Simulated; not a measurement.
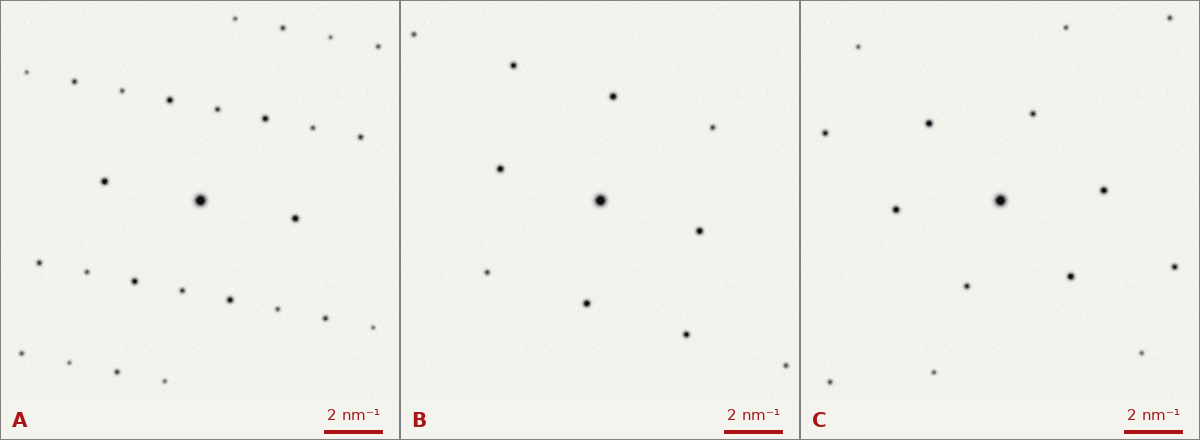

The patterns are kinematic simulations for 300 kV electrons (no multiple scattering; isotropic B = 0.5 Å²).

All three come from Bi, space group P6_3/mmc (No. 194), a = 3.574 Å, c = 5.881 Å (hexagonal axes). Structure: the input geometry of an electronic-structure calculation (not necessarily at equilibrium); the starting structure was generated, so it need not be a known form of this composition.

```cif
data_structure
_symmetry_space_group_name_H-M 'P6_3/mmc'
_symmetry_Int_Tables_number 194
_cell_length_a 3.5737
_cell_length_b 3.5737
_cell_length_c 5.8808
_cell_angle_alpha 90.000
_cell_angle_beta 90.000
_cell_angle_gamma 120.000
_cell_volume 65.05
loop_
_atom_site_label
_atom_site_type_symbol
_atom_site_symmetry_multiplicity
_atom_site_Wyckoff_symbol
_atom_site_fract_x
_atom_site_fract_y
_atom_site_fract_z
_atom_site_occupancy
Bi1 Bi 2 c 0.33333 0.66667 0.25000 1
```

Assign the zone axes [100], [101], [211] to A, B and C.

A is [100]: rectangular net of 0 0 1 (itself extinct) at d = 5.88 Å and 0 1 0 at d = 3.09 Å, at 90.0°. B is [211]: centred rectangular net of 0 1 -1 at d = 2.74 Å and -1 1 1 at d = 2.74 Å, at 79.9°. C is [101]: centred rectangular net of 0 1 0 at d = 3.09 Å and 1 0 -1 at d = 2.74 Å, at 63.7°.

The run behind this (2 atoms in its input) took 4.2 s (wall time) on 2 threads (processor not recorded). The program was a development build.
